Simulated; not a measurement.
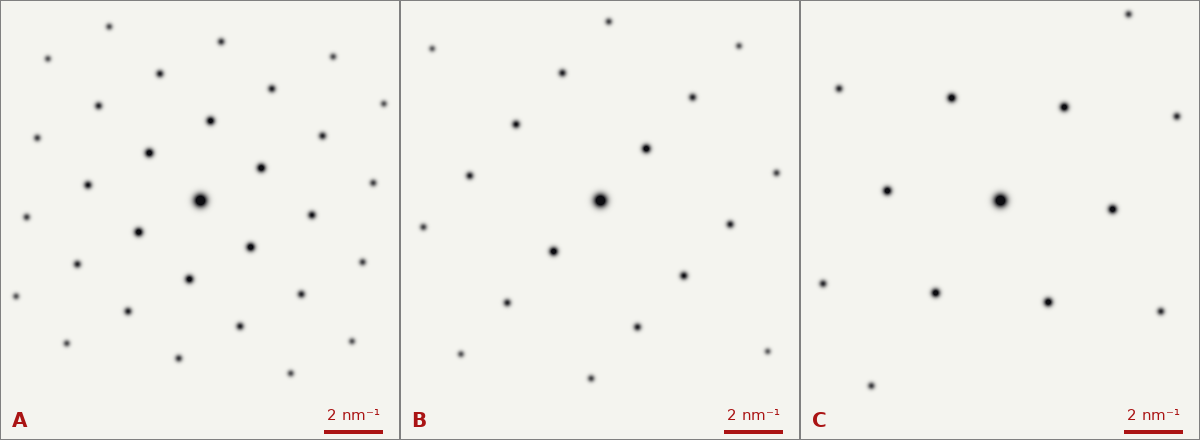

Kinematic zone-axis patterns, calculated for 200 keV electrons with B = 0.5 Å².

All three come from Rb, space group Fm-3m (No. 225), a = 7.15 Å. Structure: the geometry relaxed with DFT, PBE, plane waves (420 eV) with PAW, scalar-relativistic; the starting structure was generated, so it need not be a known form of this composition.

Question: Assign the zone axes [110], [111], [211] to A, B and C.

Answer: A is [110]: centred rectangular net of -1 1 -1 at d = 4.13 Å and -1 1 1 at d = 4.13 Å, at 70.5°. B is [211]: rectangular net of -1 1 1 at d = 4.13 Å and 0 -2 2 at d = 2.53 Å, at 90.0°. C is [111]: hexagonal net of -2 2 0 at d = 2.53 Å and -2 0 2 at d = 2.53 Å, at 60.0°.

Cost: the PBE relaxation behind this needed 7.7 s of wall time on one thread of Intel Xeon Platinum 8259CL (Skylake/Cascade Lake). The host was shared with other jobs. The program was a development build.
